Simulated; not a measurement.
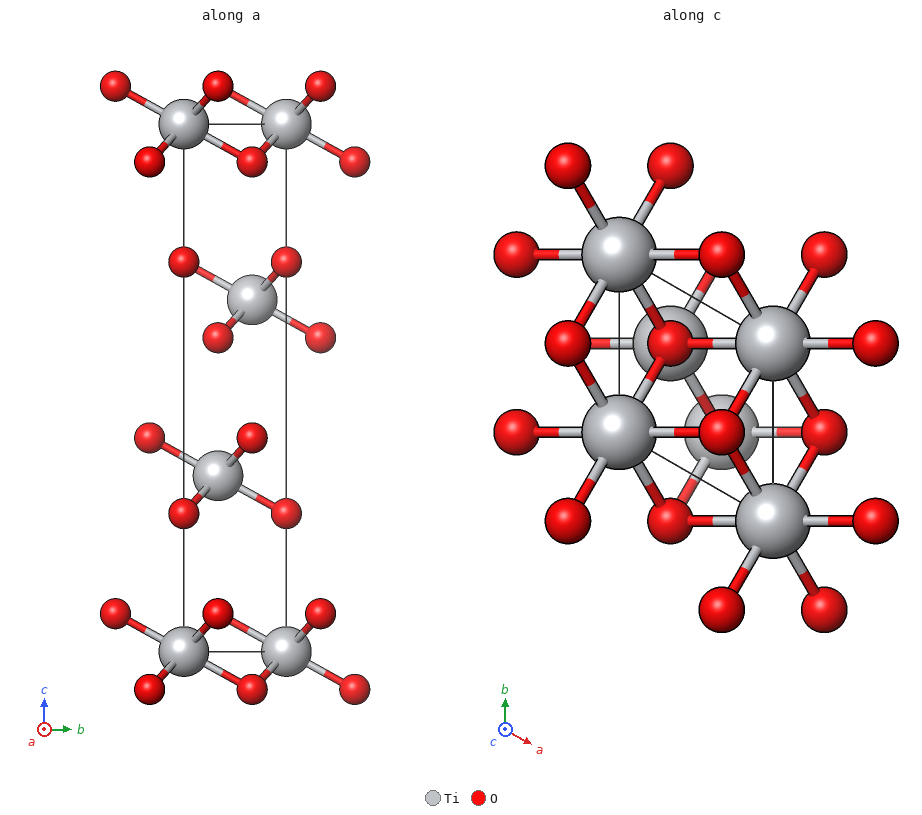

Ball-and-stick representation of a periodic structure, projected along the a axis and along the c axis. One conventional unit cell is framed, with atoms on its boundary repeated. A few atoms beyond the faces are included.

TiO2, space group R-3m (No. 166), a = 2.97 Å, b = 2.97 Å, c = 13.25 Å, α = 90.00°, β = 90.00°, γ = 120.00°.

All computed values are from the program, DFT, r2SCAN+rVV10, plane waves, PAW. Settings: wavefunction cutoff 500 eV, k-points about 0.21 Å⁻¹ apart, Fermi-Dirac smearing of 0.03 eV, no spin polarisation.

Predict the gap.

Answer. A semiconductor at this level, with a gap of 2.85 eV, indirect; the smallest direct gap is 2.95 eV.

Give the pressure and its sign.

Answer. The computed pressure is 0.0 GPa, close to zero.

The initial geometry was a structure type filled with these elements by a generator (whether the compound takes this form wasn't checked). Earlier steps of the study may have refined or changed the cell and positions. A calculation with the program used it as input.

Run time: the r2SCAN+rVV10 single point behind this (3 atoms in its input) took 5.5 s of wall time on 2 threads of Intel Xeon 6975P-C (Granite Rapids), with a peak memory of 0.57 GiB. The host was shared with other jobs. The program was a development build.
